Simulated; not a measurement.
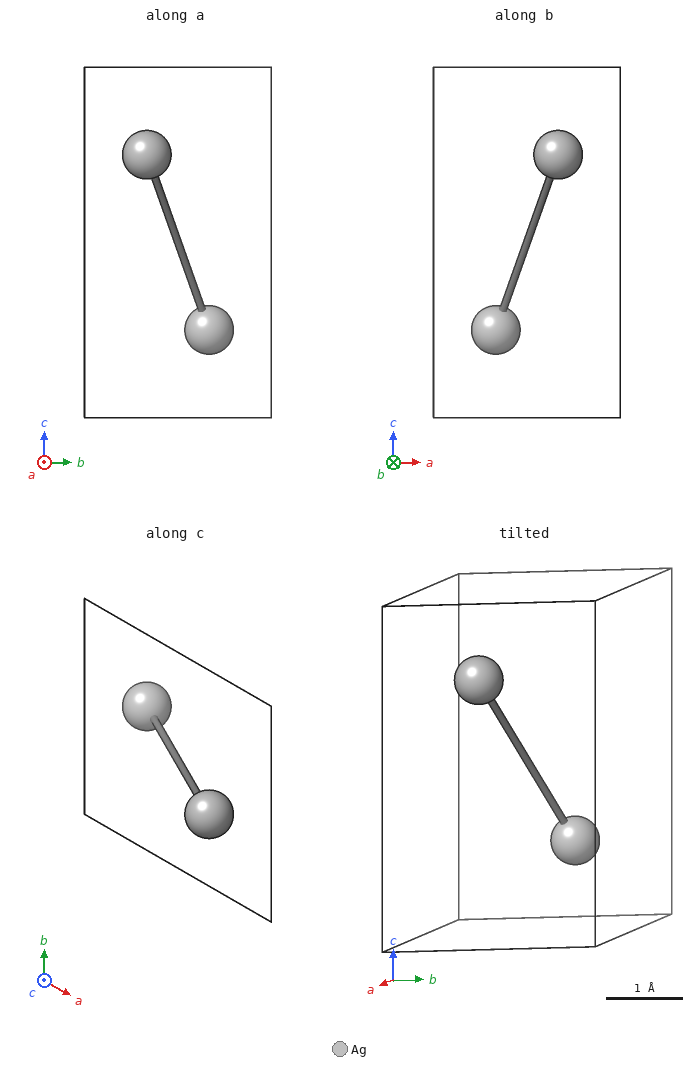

Drawn in the ball-and-stick manner and seen along the a axis, along the b axis, along the c axis and slightly off an axis. The lines enclose the conventional unit cell; boundary atoms appear with their images.

Lattice parameters: a = 2.875 Å, b = 2.875 Å, c = 4.669 Å, α = 90.00°, β = 90.00°, γ = 120.00°. Put a along x and b in the xy plane.

Transcribe the picture into a POSCAR file.

```
Ag
1.0
     2.875    0.000    0.000
    -1.437    2.490    0.000
     0.000    0.000    4.669
Ag
2
Direct
  0.3333 0.6667 0.2500
  0.6667 0.3333 0.7500
```

Origin of the cell: a structure type filled with this element by a generator (whether the element takes this form wasn't checked). Earlier steps of the study may have refined or changed the cell and positions. A calculation with the program used it as input.

At this level of theory the cell isn't at rest (stretched, at -5 GPa), so its distances can differ from those at equilibrium, the more so the softer the solid.

The run behind this (2 atoms in its input) took 0.89 s of wall time on 2 threads (processor not recorded). The program was a development build.
